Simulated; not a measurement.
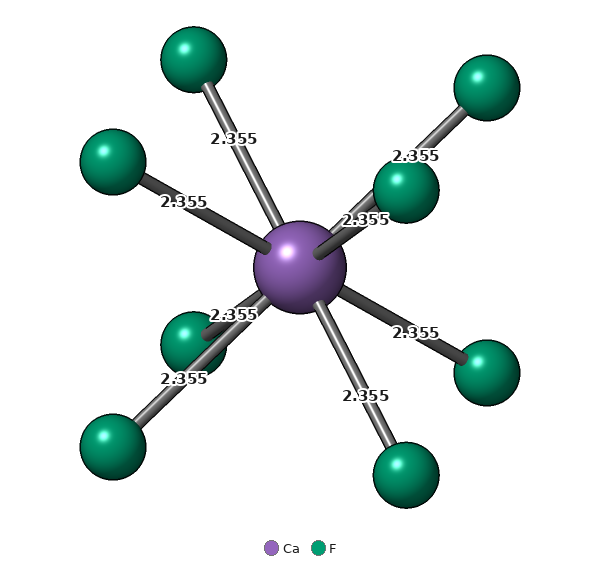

The surroundings of site Ca1 (at 0.000, 0.000, 0.000) in CaF2 in space group Fm-3m, with bond lengths in Å.

Origin of the cell: the input geometry of an electronic-structure calculation (not necessarily at equilibrium); the starting structure was generated, so it need not be a known form of this composition.

```
Ca F
1.0
     5.43919    0.00000    0.00000
     0.00000    5.43919    0.00000
     0.00000    0.00000    5.43919
Ca F
4 8
Direct
  0.00000 0.00000 0.00000
  0.00000 0.50000 0.50000
  0.50000 0.00000 0.50000
  0.50000 0.50000 0.00000
  0.25000 0.75000 0.75000
  0.25000 0.25000 0.75000
  0.25000 0.25000 0.25000
  0.25000 0.75000 0.25000
  0.75000 0.75000 0.25000
  0.75000 0.25000 0.25000
  0.75000 0.25000 0.75000
  0.75000 0.75000 0.75000
```

Bond valence s = exp((R0 − d)/b), R0 fitted to published crystal structures with b = 0.37 Å; R0 in Å: Ca2+–F 1.845.

**Calculate the bond-valence sum of Ca1 from the bonds drawn.**

8 × 0.252 = 2.02 v.u., against a formal valence of 2: a close match.

**And over the whole structure?**

```csv
site,"x, y, z",formal valence,bond-valence sum,difference
Ca1,"0.000, 0.000, 0.000",+2,2.03,0.03
F1,"0.250, 0.750, 0.750",−1,1.02,0.02
```

These sums include all anions within 5 Å. The global instability index (root mean square of the differences over all atoms) is 0.02 v.u.: little strain. The cell was not relaxed for this table, and a volume that is off by a few per cent shifts all sums together.

The PBE single point behind this (3 atoms in its input) took 0.34 s of wall time on 4 threads of Arm Neoverse V1. Launch command: `dft run input.yaml --threads 4 --pin off --max-ram 3686MiB --backend cpu --events-out ev --progress --plain --runs-dir out`. The host was shared with other jobs. The program was a development build.
